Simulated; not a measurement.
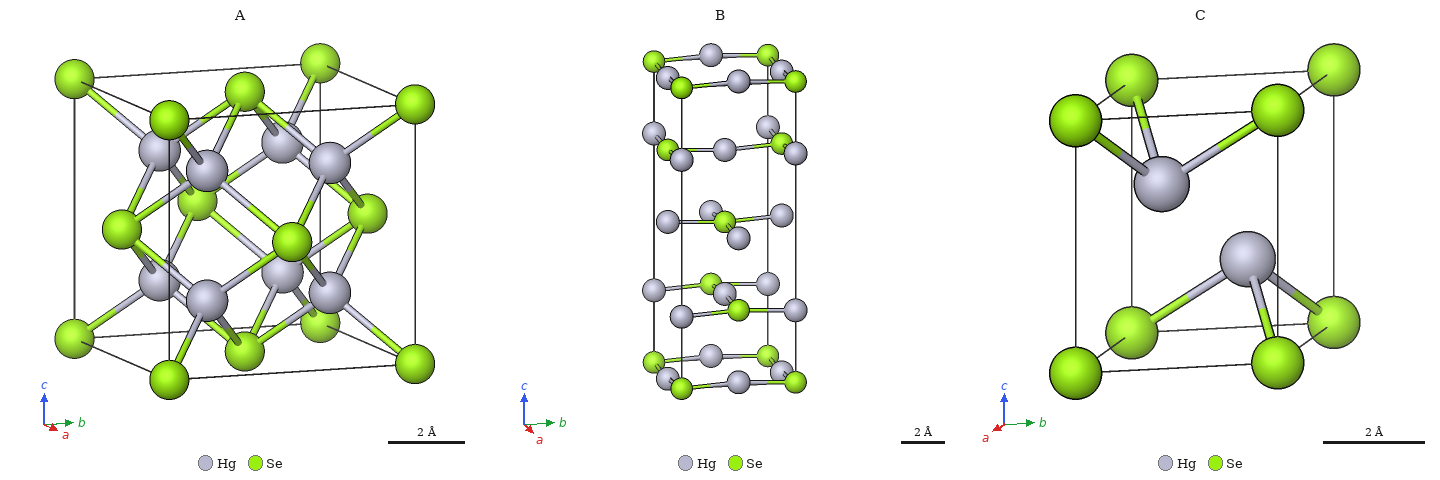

Three structures of Hg$_{2}$Se, each relaxed to rest (conventional cells in solid outline, small ones repeated, each panel with its own scale). Method: DFT PBE, scalar-relativistic, plane waves, PAW, without spin polarisation.

**What are the structures shown?**

A: antifluorite, Fm-3m; B: 12 atoms a cell on a body-centred tetragonal lattice, I4_1/amd; C: 3 atoms a cell on a primitive hexagonal lattice, P-3m1.

**Which of these is lowest in energy, and how far above it do the others lie?**

C, then B (+75 meV/atom) and A (+124 meV/atom), energies at zero smearing.

**Collect the results in a table.**

| panel | structure | E − E(lowest) (meV/atom) | volume (Å³/atom) | gap (eV) |
| --- | --- | --- | --- | --- |
| C | P-3m1 | 0 | 25.5 | metal |
| B | I4_1/amd | 75 | 37.1 | metal |
| A | Fm-3m | 124 | 28.3 | metal |

Some of these may be structure types tried for this composition rather than known phases, and the most stable form need not be among them. Gaps are taken on the k-mesh, the band path or extra points of each run.

Wall time of the runs: PBE single point (3 atoms), 22 s; PBE cell relaxation (2 runs, 3 to 6 atoms), 37 s to 6.8 min each. They ran on one thread of Arm Neoverse V2 or Intel Xeon 6975P-C (Granite Rapids). This isn't a like-for-like benchmark. The hosts were shared with other jobs. The program was a development build.
